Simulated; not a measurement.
# Li: geometry relaxation (part 1 of 2)

Li (1 atom in the cell), computed with DFT PBE, scalar-relativistic, plane waves, PAW, no spin polarisation.

The structure was made by a generator, so it may or may not be a known phase. Figures and captions count atoms from 1; the log counts them from 0 in places.

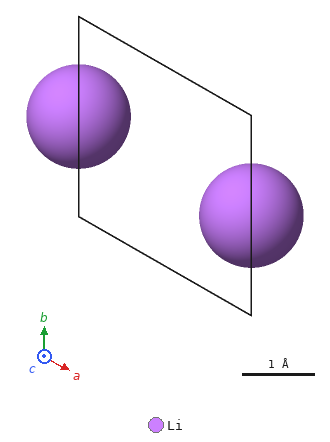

Fig. 1: The structure as given in the input (spheres-only view of the cell of the calculation, along the c axis; atoms are numbered from 1 in the order of the input).

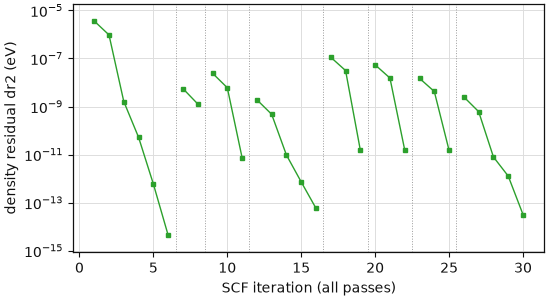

Fig. 2: Convergence of the self-consistent field: density residual dr2 against the SCF iteration. The dotted lines part the SCF passes of the relaxation: geometry steps, rejected trials and re-solves on a re-selected basis. The 8 passes take 2 to 6 iterations each, 30 in all.

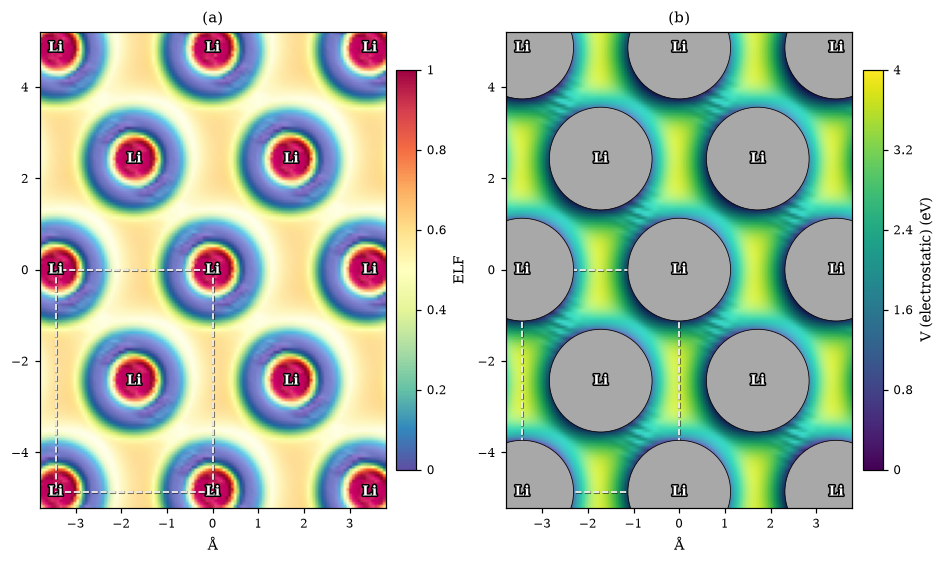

Fig. 3: (a) ELF; (b) electrostatic potential energy of an electron on the (11̄0) plane of the conventional cell. Grey discs, where drawn, cover atomic cores. The plane passes through Li nuclei. Li–Li (2.98 Å): the ELF is about 0.50 at the midpoint (metallic bonding. The ELF has a maximum of about 0.65 in the space between the atoms. The strong features right at Li lie inside the PAW spheres (semicore, d or f shells) and say nothing about bonding. Outside the cores the potential energy rises away from the atoms and is highest about 1.8 Å from the nearest atoms; outside the discs it spans about 3 eV, and its zero is arbitrary. The plotted fields are those of the smooth pseudo-waves, so they aren't physical inside the PAW spheres.

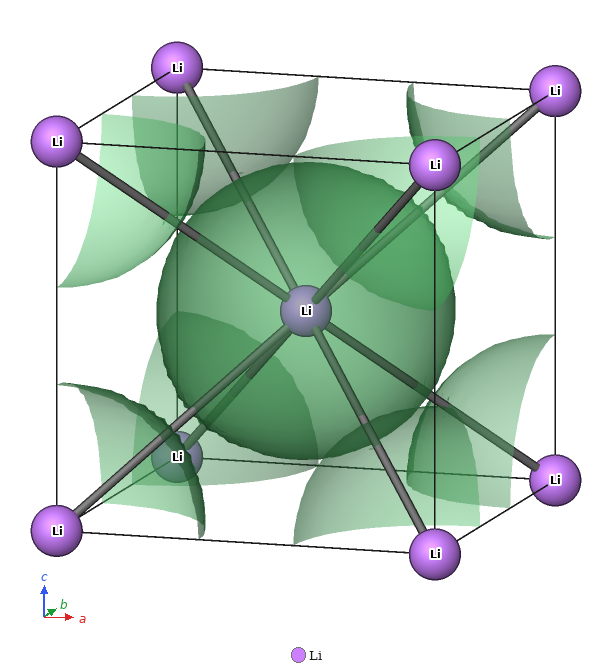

Fig. 4: Isosurface of the electron localisation function at 0.45 (green), seen slightly off an axis. Only the valence region is drawn (cores and ρ < 0.01 e/Å³ removed). Sticks mark near contacts. The outline is the cell set on symmetry axes. The ELF exceeds this value in one network that runs through the whole crystal, counted in one cell of 2 atoms.  Values along some short contacts: Li–Li (2.98 Å): the ELF is about 0.50 at the midpoint, which marks metallic bonding.

These pictures come from the run below.

## Input file
```yaml
crystal:
  lattice:
    - [-1.7227693538, 1.7068202646, 1.7236276828]
    - [1.7227693538, -1.7068202646, 1.7236276828]
    - [1.7227693538, 1.7068202646, -1.7236276828]
  atoms:
    - { symbol: Li, position: [0.0, 0.5, 0.5] }
basis:
  ecutwfc: 420
kpoints:
  mp_grid: { grid: [24, 24, 24] }
hamiltonian:
  xc: pbe
scf:
  occupations: { method: fermi_dirac, width: 0.15 }
output:
  forces: true
  stress: true
  eigenvalues: true
  write_density: true
  write_potential: true
  elf: true
  volumetric_format: npy
relax:
  adjacent_minimum: "off"
  f_tol: 0.001
  max_steps: 60
  cell: { stress_tol: 0.01 }
```

Launched with:
```bash
dft run input.yaml --threads 1 --pin off --max-ram 2560MiB --backend cpu --events-out ev --progress --plain --runs-dir out
```

## The program's output
```
Engine: dft, aarch64-unknown-linux-gnu
Pseudopotentials: kind: paw
Pseudopotential: Li, paw, valence charge 3, recommended cutoff 420 eV (normal), Li.paw
Functional definition: PBE
  parameter kappa = 0.804
  parameter beta = 0.06672455060314922
  exchange = pbe_x(kappa = kappa, mu = beta*pi^2/3)
  correlation = pbe_c(beta = beta)
Crystal: 1 atoms, lattice volume = 20.273 Å³
Basis set: ecut = 420 eV, 381 PW (Γ), exchange–correlation on 40×40×40 points (8 copies of the dense FFT grid, shifted against one another)
Bands: 6, of which v1, the nominal top of the filled ones, is band 2 counted from 1 (1 counted from 0)
Symmetry: 8 space group operations
Space group: Immm (ITA 71), of the structure as read, at distance tolerance 2.7e-5 Å
k-points: 1963 of 13824
Non-local potential: Li, projectors of the file, l = 0: 3, l = 1: 2, l = 2: 1
PAW form: soft (Blöchl's): semilocal exchange-correlation on the pseudo side does not see the compensation charge
PAW one-centre angular grid: Li, 110 points (default); XC on 64 Gauss nodes
Initial density: superposition of atomic densities (neutral atoms: chi_scale 0, normalization atom), corrected by the library's trained network
Initial wavefunctions: pseudopotential atomic-orbital guess
Functional: x = pbe(κ = 0.804, μ = 0.2195149727645171), c = pbe(β = 0.06672455060314922)
SCF iter   1: F=—  HF=-204.704393 eV  |F-HF|=—  |Δ(HF+E_count)|=         —  Δρ=1.47e-4  dr2=3.62e-6  ethr=1.77e-3  ⟨swp⟩=4.2  Hψ=90916  notcnv=0
preconditioner: auto → none  [metal: Δε(μ)=0.003 eV  Ē_g=10.683 eV  σ=0.150 eV  W_gap=0.00  n_scr=0 (ndim 8)  ℏωp=8.2 eV  f_vac=0.000  D(μ)=0.48/eV (n_scr^D=0)]
SCF iter   2: F=—  HF=-204.704383 eV  |F-HF|=—  |Δ(HF+E_count)|=   1.03e-5  Δρ=7.62e-5  dr2=9.54e-7  ethr=1.21e-7  ⟨swp⟩=2.5  Hψ=30825  notcnv=0
iter 3 did not close the SCF: its close was put off for the readings that it lacked (scf_convergence_deferred on its scf_iter line)
SCF iter   3: F=-204.704383 eV  HF=-204.704383 eV  |F-HF|=1.83e-11  |Δ(HF+E_count)|=   1.13e-7  Δρ=3.49e-6  dr2=1.61e-9  ethr=3.18e-8  ⟨swp⟩=2.5  Hψ=14909  notcnv=0
iter 4 did not close the SCF: its close was put off for the readings that it lacked (scf_convergence_deferred on its scf_iter line)
SCF iter   4: F=-204.704383 eV  HF=-204.704383 eV  |F-HF|=1.54e-10  |Δ(HF+E_count)|=  2.53e-10  Δρ=7.11e-7  dr2=5.22e-11  ethr=5.37e-11  ⟨swp⟩=2.1  Hψ=14929  notcnv=0
iter 5 did not close the SCF: its close was put off for the readings that it lacked (scf_convergence_deferred on its scf_iter line)
SCF iter   5: F=-204.704383 eV  HF=-204.704383 eV  |F-HF|=3.98e-13  |Δ(HF+E_count)|=  1.61e-10  Δρ=6.52e-8  dr2=5.95e-13  ethr=1.74e-12  ⟨swp⟩=1.8  Hψ=13289  notcnv=0
SCF iter   6: F=-204.704383 eV  HF=-204.704383 eV  |F-HF|=2.84e-14  |Δ(HF+E_count)|=  4.55e-13  Δρ=5.45e-9  dr2=4.40e-15  ethr=1.00e-12  ⟨swp⟩=2.3  Hψ=33311  notcnv=0
SCF 1 converged in 6 iterations: F = -204.704383 eV  dr2 = 4.40e-15
  greatest PAW one-centre occupation: 1.000 electrons in one spin orbital (limit 2), on the Li atom at site 0 (counted from 0), in its partial waves of l = 0
relax step   1: F+E_penalty+E_count = -204.70438280 eV  Δ(F+E_penalty+E_count) = +0.000e0 eV  max|allowed force component| = 0.000e0 eV/Å  Δτ_max = 0.0000 Å  P = +0.024 GPa  Ω = 20.273 Å³  (6 SCF iters, accepted)
Crystal: 1 atoms, lattice volume = 20.289 Å³
Initial density: handed on by an earlier stage of this run
Initial wavefunctions: those handed on with the density
iter 1 solved again at ethr=2.00e-10 eV; its pass at ethr=3.10e-3 eV (dr2=6.01e-9 eV) is discarded
SCF iter   1: F=—  HF=-204.704391 eV  |F-HF|=—  |Δ(HF+E_count)|=         —  Δρ=4.71e-6  dr2=5.56e-9  ethr=2.00e-10  ⟨swp⟩=2.0  Hψ=118485  notcnv=0
preconditioner: auto → none  [metal: Δε(μ)=0.000 eV  Ē_g=10.677 eV  σ=0.150 eV  W_gap=0.00  n_scr=0 (ndim 8)  ℏωp=8.2 eV  f_vac=0.000  D(μ)=0.48/eV (n_scr^D=0)]
SCF iter   2: F=-204.704385 eV  HF=-204.704385 eV  |F-HF|=2.45e-9  |Δ(HF+E_count)|=   5.65e-6  Δρ=2.44e-6  dr2=1.28e-9  ethr=1.07e-10  ⟨swp⟩=3.5  Hψ=40667  notcnv=0
SCF 2 converged in 2 iterations: F = -204.704385 eV  dr2 = 1.28e-9
relax step   2: F+E_penalty+E_count = -204.70438494 eV  Δ(F+E_penalty+E_count) = -2.139e-6 eV  max|allowed force component| = 0.000e0 eV/Å  Δτ_max = 0.0000 Å  P = +0.013 GPa  Ω = 20.289 Å³  energy of the carried Pulay correction = -1.132e-7 eV  (2 SCF iters, dr2 threshold 3.22e-9 eV, accepted)
Crystal: 1 atoms, lattice volume = 20.314 Å³
iter 1 solved again at ethr=8.94e-10 eV; its pass at ethr=3.10e-3 eV (dr2=2.68e-8 eV) is discarded
SCF iter   1: F=—  HF=-204.704392 eV  |F-HF|=—  |Δ(HF+E_count)|=         —  Δρ=9.93e-6  dr2=2.43e-8  ethr=8.94e-10  ⟨swp⟩=2.0  Hψ=118540  notcnv=0
preconditioner: auto → none  [metal: Δε(μ)=0.002 eV  Ē_g=10.669 eV  σ=0.150 eV  W_gap=0.00  n_scr=0 (ndim 8)  ℏωp=8.2 eV  f_vac=0.000  D(μ)=0.48/eV (n_scr^D=0)]
SCF iter   2: F=—  HF=-204.704386 eV  |F-HF|=—  |Δ(HF+E_count)|=   5.77e-6  Δρ=5.18e-6  dr2=6.05e-9  ethr=8.12e-10  ⟨swp⟩=2.0  Hψ=15011  notcnv=0
SCF iter   3: F=-204.704386 eV  HF=-204.704386 eV  |F-HF|=9.04e-12  |Δ(HF+E_count)|=   8.85e-9  Δρ=3.16e-7  dr2=7.47e-12  ethr=5.03e-11  ⟨swp⟩=4.9  Hψ=30545  notcnv=0
SCF 3 converged in 3 iterations: F = -204.704386 eV  dr2 = 7.47e-12
relax step   3: F+E_penalty+E_count = -204.70438647 eV  Δ(F+E_penalty+E_count) = -1.527e-6 eV  max|allowed force component| = 0.000e0 eV/Å  Δτ_max = 0.0000 Å  P = -0.004 GPa  Ω = 20.314 Å³  energy of the carried Pulay correction = -2.822e-7 eV  (3 SCF iters, dr2 threshold 1.51e-9 eV, accepted)
Crystal: 1 atoms, lattice volume = 20.317 Å³
iter 1 solved again at ethr=8.90e-11 eV; its pass at ethr=3.10e-3 eV (dr2=2.67e-9 eV) is discarded
SCF iter   1: F=—  HF=-204.704393 eV  |F-HF|=—  |Δ(HF+E_count)|=         —  Δρ=2.79e-6  dr2=1.91e-9  ethr=8.90e-11  ⟨swp⟩=2.1  Hψ=119196  notcnv=0
preconditioner: auto → none  [metal: Δε(μ)=0.002 eV  Ē_g=10.668 eV  σ=0.150 eV  W_gap=0.00  n_scr=0 (ndim 8)  ℏωp=8.2 eV  f_vac=0.000  D(μ)=0.48/eV (n_scr^D=0)]
SCF iter   2: F=—  HF=-204.704387 eV  |F-HF|=—  |Δ(HF+E_count)|=   5.75e-6  Δρ=1.39e-6  dr2=4.75e-10  ethr=6.36e-11  ⟨swp⟩=2.0  Hψ=15405  notcnv=0
SCF iter   3: F=—  HF=-204.704387 eV  |F-HF|=—  |Δ(HF+E_count)|=  1.51e-10  Δρ=2.89e-7  dr2=9.54e-12  ethr=1.58e-11  ⟨swp⟩=1.5  Hψ=12809  notcnv=0
SCF iter   4: F=—  HF=-204.704387 eV  |F-HF|=—  |Δ(HF+E_count)|=  2.42e-12  Δρ=1.26e-7  dr2=7.24e-13  ethr=3.18e-13 (applied; sched 1.00e-12)  ⟨swp⟩=2.0  Hψ=14764  notcnv=0
SCF iter   5: F=-204.704387 eV  HF=-204.704387 eV  |F-HF|=3.41e-13  |Δ(HF+E_count)|=  2.61e-12  Δρ=3.59e-8  dr2=5.78e-14  ethr=1.00e-12  ⟨swp⟩=3.3  Hψ=24893  notcnv=0
SCF 4 converged in 5 iterations: F = -204.704387 eV  dr2 = 5.78e-14
relax step   4: F+E_penalty+E_count = -204.70438695 eV  Δ(F+E_penalty+E_count) = -4.789e-7 eV  max|allowed force component| = 0.000e0 eV/Å  Δτ_max = 0.0000 Å  P = -0.006 GPa  Ω = 20.317 Å³  energy of the carried Pulay correction = -3.041e-7 eV  (5 SCF iters, accepted)
Crystal: 1 atoms, lattice volume = 20.327 Å³
iter 1 solved again at ethr=5.62e-9 eV; its pass at ethr=3.10e-3 eV (dr2=1.69e-7 eV) is discarded
```

Timing: the PBE cell relaxation behind this took 2.4 min of wall time on one thread of Arm Neoverse V1, with a peak memory of 0.65 GiB. The host was shared, so the time is rough. The program was a development build.
